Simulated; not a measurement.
# Geometry relaxation, with input and output: Si$_{2}$C$_{3}$ (part 2 of 2)

The same run, continued: Si$_{2}$C$_{3}$ (I4/mmm, 5 atoms in the cell); DFT PBE, scalar-relativistic, plane waves, PAW, no spin polarisation; cutoff 420 eV, 16×16×16 k-mesh, Gaussian smearing of 0.1 eV. The structure was made by a generator, so it may or may not be a known phase.

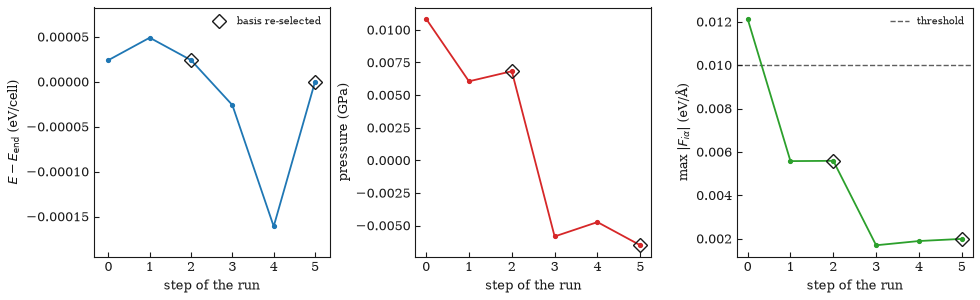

Figure 1. Progress of the relaxation, step by step (the first geometry is step 0 here and step 1 in the log). The energy falls by 0.2 meV per cell of the calculation in 3 geometry steps. The largest force component goes from 0.012 to 0.002 eV/Å. The pressure goes from 0.01 to −0.01 GPa. 1 further SCF at an unchanged geometry re-selected the plane-wave basis for the new cell. No atom moves by more than 0.005 Å relative to the cell. Cell: a = b stay at 3.107 Å, c 12.638 → 12.610 Å (−0.2 %). Volume −0.2 %. The space group stays I4/mmm (No. 139). The energy change given includes the shifts at the re-selections in mid-walk, which come without any move. A last SCF at the same geometry on a re-selected plane-wave basis shifts the energy by +0.2 meV per cell of the calculation. (Atoms are counted from 1 in the order of the input.)

```
basis re-selected at this cell: Δ(F+E_penalty+E_count) = +1.614e-4 eV, ΔP = -0.002 GPa vs the last step (what re-selecting the basis moved, of the pressure what is left beyond the Pulay correction that the steps carried, after the strain that the cell walked since its last selection, with what the two solves' SCF thresholds leave and, on support functions, any second-order correction that the steps lacked; it is no measure of the basis error at this ecutwfc). This SCF's stress stands 1.19e-2 GPa from its target on what of the cell is left free (relax.cell.stress_tol is 5.00e-2 GPa) and its largest allowed force component is 1.99e-3 eV/Å (relax.f_tol is 1.00e-2 eV/Å): within both
SCF converged after 4 iterations
Free energy (F): -2018.342124 eV
Harris-Foulkes:  -2018.342124 eV  (|F-HF|=3.64e-12)
Internal energy: -2018.338221 eV  (E = F + TS)
E sigma→0 (E₀):  -2018.340173 eV
Entropy (-TS):   -0.003902 eV (-0.780 meV/atom)
Fermi energy:    7.871090 eV
--- Per-component energies (eV) ---
  E_band       = 10.614830
  E_kinetic    = 345.347060
  E_local      = -629.984463  (includes V_loc(G=0)·N_el)
  E_nonlocal   = 132.994376
  E_hartree    = 227.840571
  E_xc         = -254.071321
  E_vxc        = -271.376215  (∫ρ·V_xc dr)
  E_paw        = -1320.533718  (= ΣΔE_a)
  E_vpaw       = -22.047167  (= ΣTr[D̂ρ^β])
  E_aug_tail   = 0.000035  (compensation charges beyond the density's cutoff)
  E_ewald      = -519.930762
  E_smearing   = -0.003902  (= −TS)
  E_closure    = 0.000000  (closes the sum)
  Σ components = -2018.342124   (vs F -2018.342124, Δ=0.00e0)
--- Forces (eV/Å), atoms counted from 1 ---
  atom   1  Si     0.00000000     0.00000000    -0.00011825
  atom   2  Si     0.00000000     0.00000000     0.00011825
  atom   3  C      0.00000000     0.00000000     0.00198887
  atom   4  C      0.00000000     0.00000000     0.00000000
  atom   5  C      0.00000000    -0.00000000    -0.00198887
  max |Σ_I F_I| component: 5.20e-18 eV/Å
--- Stress (GPa, compression-positive) ---
       -0.011862       0.000000       0.000000
        0.000000      -0.011862      -0.000000
        0.000000      -0.000000       0.004183
  P = ⅓ Tr σ = -0.0065 GPa (-0.065 kbar)
--- Band table (eV; the first three rows and the last of 349) ---
  k-point 0: bands = ["-10.5580", "-7.3378", "-1.1023", "1.3787", "2.1555", "2.1555", "3.5057", "5.4778", "5.4778", "8.6008", "9.7949", "11.4489", "11.4489", "11.5504", "13.0511"]
  k-point 1: bands = ["-10.4832", "-7.2673", "-1.0942", "1.3335", "1.5212", "1.9483", "4.3531", "5.2201", "5.2299", "9.0664", "9.4737", "11.1522", "11.4621", "12.0483", "12.9135"]
  k-point 2: bands = ["-10.2650", "-7.0630", "-1.1634", "0.8663", "1.1993", "1.4219", "4.6203", "4.7750", "5.6768", "8.7608", "10.0398", "10.7259", "11.6624", "12.6167", "12.9752"]
  k-point 348: bands = ["-10.5406", "-7.4128", "-0.4031", "0.5580", "2.1395", "2.1395", "3.5535", "5.5490", "5.5490", "8.7115", "10.5214", "10.6811", "11.2417", "11.2417", "11.4527"]
--- Relaxed structure (4 steps of the walk, 4 accepted, 2 SCFs on fresh bases) ---
  F+E_penalty+E_count = -2018.34212367 eV   max|allowed force component| = 1.989e-3 eV/Å   (the final SCF, on the basis selected at the relaxed cell)
  cell:  # Å, volume = 60.8752 Å³
    - [-1.5536445044290683, 1.5536445044290683, 6.3048808460791035]
    - [1.5536445044290683, -1.5536445044290683, 6.3048808460791035]
    - [1.5536445044290683, 1.5536445044290683, -6.3048808460791035]
  atoms:
    - { symbol: Si, position: [0.1009838783537386, 0.1009838783537386, 4.799045593486545e-37] }
    - { symbol: Si, position: [0.8990161216462614, 0.8990161216462614, -3.471822744458311e-35] }
    - { symbol: C, position: [0.6074208467836129, 0.6074208467836129, -6.731020182431194e-36] }
    - { symbol: C, position: [0.5, 0.5, -1.3123396999071573e-35] }
    - { symbol: C, position: [0.39257915321638714, 0.39257915321638714, -1.9757941357745025e-35] }
```

**Trajectory as extended XYZ (Å, eV, eV/Å), 6 frames, from step=1 to step=6**
```
5
Lattice="-1.5533 1.5533 6.3191 1.5533 -1.5533 6.3191 1.5533 1.5533 -6.3191" Properties=species:S:1:pos:R:3:forces:R:3 step=1 energy=-2018.34210 pressure_GPa=0.01
Si    0.0000    0.0000    1.2729    0.0000   0.0000   0.0063
Si    0.0000    0.0000   11.3654    0.0000   0.0000  -0.0063
C     0.0000    0.0000    7.6740    0.0000   0.0000  -0.0121
C     0.0000    0.0000    6.3191    0.0000   0.0000   0.0000
C     0.0000    0.0000    4.9642    0.0000   0.0000   0.0121
5
Lattice="-1.5534 1.5534 6.3206 1.5534 -1.5534 6.3206 1.5534 1.5534 -6.3206" Properties=species:S:1:pos:R:3:forces:R:3 step=2 energy=-2018.34208 pressure_GPa=0.01
Si    0.0000    0.0000    1.2732    0.0000   0.0000   0.0023
Si    0.0000    0.0000   11.3679    0.0000   0.0000  -0.0023
C     0.0000    0.0000    7.6753    0.0000   0.0000  -0.0056
C     0.0000    0.0000    6.3206    0.0000   0.0000   0.0000
C     0.0000    0.0000    4.9658    0.0000   0.0000   0.0056
5
Lattice="-1.5534 1.5534 6.3206 1.5534 -1.5534 6.3206 1.5534 1.5534 -6.3206" Properties=species:S:1:pos:R:3:forces:R:3 step=3 energy=-2018.34210 pressure_GPa=0.01
Si    0.0000    0.0000    1.2732    0.0000   0.0000   0.0023
Si    0.0000    0.0000   11.3679    0.0000   0.0000  -0.0023
C     0.0000    0.0000    7.6753    0.0000   0.0000  -0.0056
C     0.0000    0.0000    6.3206    0.0000   0.0000   0.0000
C     0.0000    0.0000    4.9658    0.0000   0.0000   0.0056
5
Lattice="-1.5536 1.5536 6.3156 1.5536 -1.5536 6.3156 1.5536 1.5536 -6.3156" Properties=species:S:1:pos:R:3:forces:R:3 step=4 energy=-2018.34215 pressure_GPa=-0.01
Si    0.0000    0.0000    1.2733    0.0000   0.0000   0.0013
Si    0.0000    0.0000   11.3580    0.0000   0.0000  -0.0013
C     0.0000    0.0000    7.6703    0.0000   0.0000  -0.0017
C     0.0000    0.0000    6.3156    0.0000   0.0000   0.0000
C     0.0000    0.0000    4.9610    0.0000   0.0000   0.0017
5
Lattice="-1.5536 1.5536 6.3049 1.5536 -1.5536 6.3049 1.5536 1.5536 -6.3049" Properties=species:S:1:pos:R:3:forces:R:3 step=5 energy=-2018.34228 pressure_GPa=-0.00
Si    0.0000    0.0000    1.2734    0.0000   0.0000  -0.0001
Si    0.0000    0.0000   11.3364    0.0000   0.0000   0.0001
C     0.0000    0.0000    7.6594    0.0000   0.0000   0.0019
C     0.0000    0.0000    6.3049    0.0000   0.0000   0.0000
C     0.0000    0.0000    4.9503    0.0000   0.0000  -0.0019
5
Lattice="-1.5536 1.5536 6.3049 1.5536 -1.5536 6.3049 1.5536 1.5536 -6.3049" Properties=species:S:1:pos:R:3:forces:R:3 step=6 energy=-2018.34212 pressure_GPa=-0.01
Si    0.0000    0.0000    1.2734    0.0000   0.0000  -0.0001
Si    0.0000    0.0000   11.3364    0.0000   0.0000   0.0001
C     0.0000    0.0000    7.6594    0.0000   0.0000   0.0020
C     0.0000    0.0000    6.3049    0.0000   0.0000   0.0000
C     0.0000    0.0000    4.9503    0.0000   0.0000  -0.0020
```

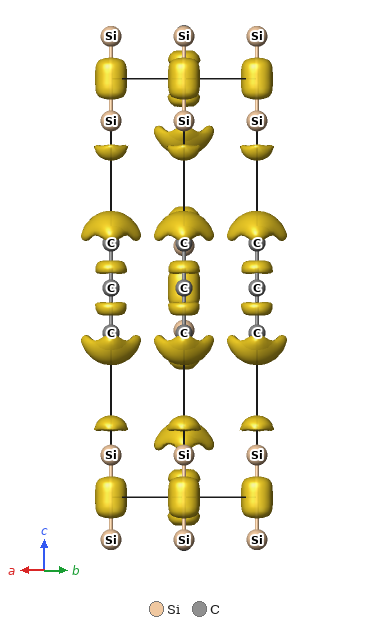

Figure 2. Isosurface of the ELF at 0.8 (yellow), seen along [110]. Only the valence region is drawn (cores and ρ < 0.01 e/Å³ removed). Sticks mark near contacts. The outline is the cell set on symmetry axes. Profiles from the grid: C–C (1.35 Å): the ELF peaks at about 0.90 between the atoms (a multiple bond by its length, whose ELF region spreads away from the axis). The plotted fields are those of the smooth pseudo-waves, so they aren't physical inside the PAW spheres.

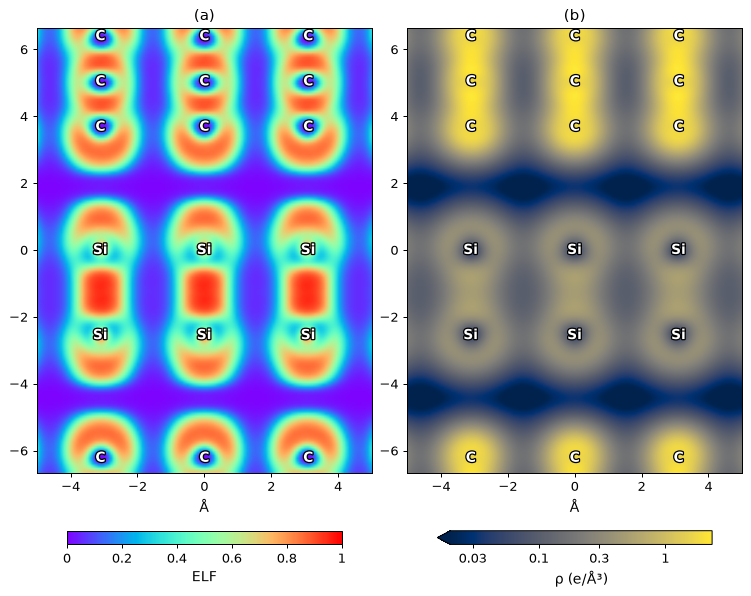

Figure 3. (a) electron localisation function; (b) valence electron density on the (100) plane of the conventional cell. C–C (1.35 Å): ρ at the midpoint is about 2.2 e/Å³; the ELF peaks at about 0.90 between the atoms; a multiple bond by its length, whose ELF region spreads away from the axis. Si–Si (2.55 Å): the density is about 0.49 e/Å³ at the midpoint, a local maximum along the line; the ELF peaks at about 0.95 between the atoms (localised, shared-pair bonding). Away from the nuclei the density in this plane falls to 0.01 e/Å³ at its lowest.

The run was set up as follows.

**The input**
```yaml
crystal:
  lattice:
    - [-1.5532973127, 1.5532973127, 6.3191350686]
    - [1.5532973127, -1.5532973127, 6.3191350686]
    - [1.5532973127, 1.5532973127, -6.3191350686]
  atoms:
    - { symbol: Si, position: [0.1007158424, 0.1007158424, 0.0] }
    - { symbol: Si, position: [0.8992841576, 0.8992841576, 0.0] }
    - { symbol: C, position: [0.6072052423, 0.6072052423, 0.0] }
    - { symbol: C, position: [0.5, 0.5, 0.0] }
    - { symbol: C, position: [0.3927947577, 0.3927947577, 0.0] }
basis:
  ecutwfc: 420
kpoints:
  mp_grid: { grid: [16, 16, 16] }
hamiltonian:
  xc: pbe
scf:
  occupations: { method: gaussian, width: 0.1 }
output:
  forces: true
  stress: true
  eigenvalues: true
  write_density: true
  write_potential: true
  elf: true
  volumetric_format: npy
relax:
  adjacent_minimum: "off"
  f_tol: 0.01
  max_steps: 80
  cell: { stress_tol: 0.05 }
```

Launched with:
```bash
dft run input.yaml --threads 1 --pin off --max-ram 2560MiB --backend cpu --events-out ev --progress --plain --runs-dir out
```

**Results in brief**

| quantity | value |
| --- | --- |
| outcome | converged |
| space group (tolerance 0.01 Å) | I4/mmm (139) |
| electrons treated | 20 |
| free energy | −2018.3421 eV |
| Fermi energy | 7.871 eV |
| gap on the k-point mesh | none (metallic) |
| pressure | −0.01 GPa |
| final volume | 60.88 Å³ |
| largest force (length of the vector) at the end | 0.002 eV/Å |
| final cell | a = 6.677 Å, b = 6.677 Å, c = 6.677 Å, α = 153.09°, β = 153.09°, γ = 38.43° |
| hardware | 1 thread of Intel Xeon @ 2.50GHz (Skylake/Cascade Lake), 189 GiB of memory available, shared host |
| wall time | 4.7 min |
| peak memory | 0.61 GiB |
